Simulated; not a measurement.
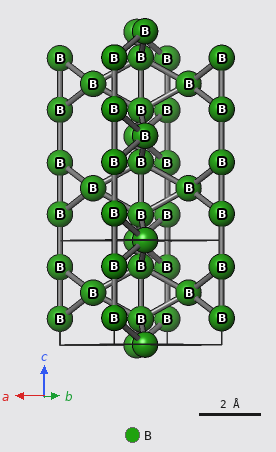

Crystalline B (a generated structure, set up in Pnnm) (coarse preliminary run), before the relaxation. The picture is a ball-and-stick view of the cell of the calculation, repeated 1 × 1 × 3 with one cell outlined, seen from a free direction.

Computed with an electronic-structure code, DFT PBE, scalar-relativistic, plane waves, PAW.

Input file:
```yaml
crystal:
  lattice:
    - [3.9141460933, 0.0, 0.0]
    - [0.0, 4.3176314647, 0.0]
    - [0.0, 0.0, 3.4597353968]
  atoms:
    - { symbol: B, position: [0.0, 0.0, 0.7467561186] }
    - { symbol: B, position: [0.5, 0.5, 0.7532438814] }
    - { symbol: B, position: [0.0, 0.0, 0.2532438814] }
    - { symbol: B, position: [0.5, 0.5, 0.2467561186] }
    - { symbol: B, position: [0.6350202605, 0.8439184348, 0.0] }
    - { symbol: B, position: [0.3649797395, 0.1560815652, 0.0] }
    - { symbol: B, position: [0.1350202605, 0.6560815652, 0.5] }
    - { symbol: B, position: [0.8649797395, 0.3439184348, 0.5] }
basis:
  ecutwfc: 420
kpoints:
  mp_grid: { grid: [4, 4, 6] }
hamiltonian:
  xc: pbe
scf:
  occupations: { method: gaussian, width: 0.1 }
  lower_state_search: "off"
output:
  forces: true
  stress: true
  eigenvalues: true
relax:
  adjacent_minimum: "off"
  f_tol: 0.04
  max_steps: 70
  cell: { stress_tol: 0.4 }
```

Run as
```bash
dft run input.yaml --threads 1 --pin off --max-ram 2560MiB --backend cpu --events-out ev --progress --plain --runs-dir out
```

Question: Where does the relaxation end?

Answer: Over 9 accepted moves (12 points after the start) the energy falls by 6.4 meV per atom. The largest force component goes from 0.13 to 0.018 eV/Å. Pressure: 0.23 GPa at the start and 0.16 GPa at the end. The line search rejected the trial steps at points 4, 7 of the run, counted from 0. At 1 point the geometry stayed and the basis and grid were re-selected for the new cell (energy shift of 0.6 meV per atom at most each time). The largest moves relative to the cell, 0.051 Å, are those of B5, B6, B7 and B8. B6 goes along [−1 −3 0]. Cell: a 3.914 → 4.122 Å (+5.3 %), b 4.318 → 4.200 Å (−2.7 %), c 3.460 → 3.417 Å (−1.2 %). Volume +1.1 %. Among the contacts that change: B5–B6 1.713 → 1.666 Å, B1–B3 1.752 → 1.712 Å, B1–B7 1.793 → 1.811 Å, B1–B5 1.806 → 1.822 Å. Among the angles between lasting bonds that change: B2–B7–B8 101.2° → 108.5°, B1–B7–B8 118.0° → 112.6°, B5–B2–B8 107.9° → 103.8°. The space group, which depends on the tolerance, stays Pnnm (No. 58). Cost: 27 s on 1 thread of Intel(R) Xeon(R) Platinum 8375C CPU @ 2.90GHz (Ice Lake) (shared host), peak memory 0.37 GiB.

Final geometry:

```
CELL_PARAMETERS angstrom
4.12163 0.00000 0.00000
0.00000 4.19959 0.00000
0.00000 0.00000 3.41657
ATOMIC_POSITIONS crystal
B 0.00000 0.00000 0.74951
B 0.50000 0.50000 0.75049
B 0.00000 0.00000 0.25049
B 0.50000 0.50000 0.24951
B 0.63848 0.85549 0.00000
B 0.36152 0.14451 0.00000
B 0.13848 0.64451 0.50000
B 0.86152 0.35549 0.50000
```

The end point in the same view:

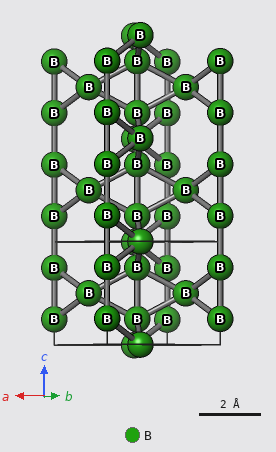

Limits of the set-up: the k-point mesh may be coarse for a cell with partly filled bands.
